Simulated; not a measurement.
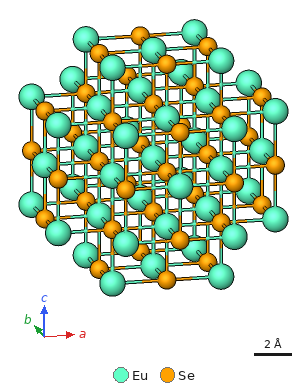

A crystal of EuSe (a generated structure, set up in Fm-3m), before the relaxation. Style: ball-and-stick. Shown: the conventional cell (4 times the calculation's cell), slightly off an axis. Lengths and directions refer to the drawn axes.

Level of theory: DFT PBE, scalar-relativistic, plane waves, PAW.

The input:
```yaml
crystal:
  lattice:
    - [0.0, 3.09926275, 3.09926275]
    - [3.09926275, 0.0, 3.09926275]
    - [3.09926275, 3.09926275, 0.0]
  atoms:
    - { symbol: Eu, position: [0.5, 0.5, 0.5], spin: 7.49 }
    - { symbol: Se, position: [0.0, 0.0, 0.0] }
basis:
  ecutwfc: 420
kpoints:
  mp_grid: { grid: [8, 8, 8] }
hamiltonian:
  xc: pbe
scf:
  occupations: { method: gaussian, width: 0.05 }
  lower_state_search: "off"
output:
  forces: true
  stress: true
  eigenvalues: true
  populations: true
  hubbard: { sites: [{ species: Eu, l: f }] }
magnetization:
  spin_polarized: true
relax:
  adjacent_minimum: "off"
  f_tol: 0.005
  max_steps: 80
  cell: { stress_tol: 0.05 }
```

Run as
```bash
dft run input.yaml --threads 8 --pin off --max-ram 14336MiB --backend cpu --events-out ev --progress --plain --runs-dir out
```

Question: Where does the relaxation end?

Answer: After 2 accepted moves (3 points after the start) the energy has fallen by 7.2 meV per atom. All forces vanish by symmetry, so only the cell relaxes. The pressure goes from −1.72 to −0.03 GPa. The SCF was repeated once at an unchanged geometry on a basis and grid sized afresh for the cell, which shifted the energy by 0.4 meV per atom at most. The atoms keep their places relative to the cell (all moves are under 0.005 Å). Cell: a = b = c 6.199 → 6.110 Å (−1.4 %). Volume −4.2 %. Some distances before and after: Eu1–Se2 3.099 → 3.055 Å. The space group stays Fm-3m (No. 225).

Step by step:

| step | E − E(0), meV/atom | pressure, GPa | volume, Å³/atom | note |
| --- | --- | --- | --- | --- |
| 0 | 0.00 | -1.72 | 29.770 |  |
| 1 | -7.52 | 0.28 | 28.325 |  |
| 2 | -7.59 | -0.03 | 28.516 |  |
| 3 | -7.15 | -0.03 | 28.516 | same geometry, new basis |

Final geometry:

```
Eu Se
1.0
     0.00000    3.05514    3.05514
     3.05514    0.00000    3.05514
     3.05514    3.05514    0.00000
Eu Se
1 1
Direct
  0.50000 0.50000 0.50000
  0.00000 0.00000 0.00000
```

The end point in the same view:

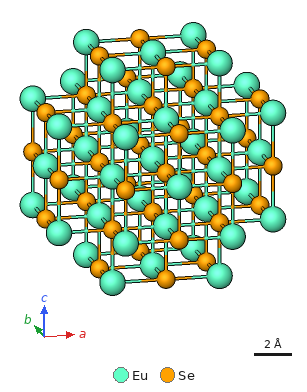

Limits of the set-up: 4f states are treated without a Hubbard U.

The PBE cell relaxation behind this (2 atoms in its input) took 4.7 s of wall time on 8 threads of Arm Neoverse V1, with a peak memory of 0.46 GiB. The host was shared, so the time is rough. The program was a development build.
